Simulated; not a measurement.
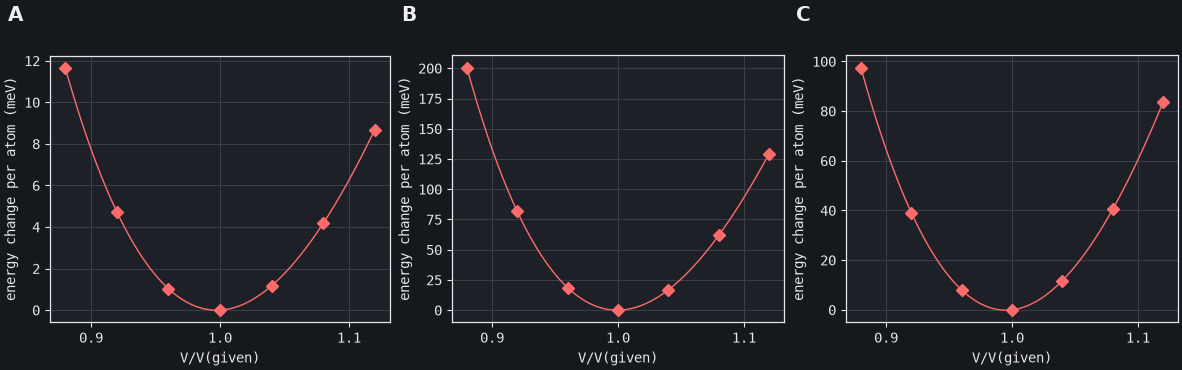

Each panel shows the energy change per atom against V/V(given) for one of these solids: K, Pm-3m (No. 221), 79.4 Å³/atom; Ru, Fd-3m (No. 227), 19.8 Å³/atom; Zr, Im-3m (No. 229), 23.0 Å³/atom.

Method: plane-wave DFT, scalar-relativistic PAW made under PBE with cores redone for the functional, no dispersion; the given relaxed cell is scaled uniformly, energy at zero smearing counts from the unscaled cell, pressure at the given Fermi-Dirac smearing is positive in compression. Level: r2SCAN, no spin polarisation.

Match the panels to the solids.

Answer. A is K (energy change per atom from 0.00 meV to 11.66 meV, V0 79.23 Å³/atom, B0 2.8 GPa); B is Ru (energy change per atom from 0 meV to 201 meV, V0 19.83 Å³/atom, B0 178 GPa); C is Zr (energy change per atom from 0.00 meV to 97.50 meV, V0 22.92 Å³/atom, B0 87.1 GPa).

Timing: 21 timed runs behind this (r2SCAN equation of state) took 3.9 to 13 s of wall time each (median 6 s), on one thread of Intel Xeon Platinum 8259CL (Skylake/Cascade Lake). The hosts were shared, so the times are rough. The program was a development build.
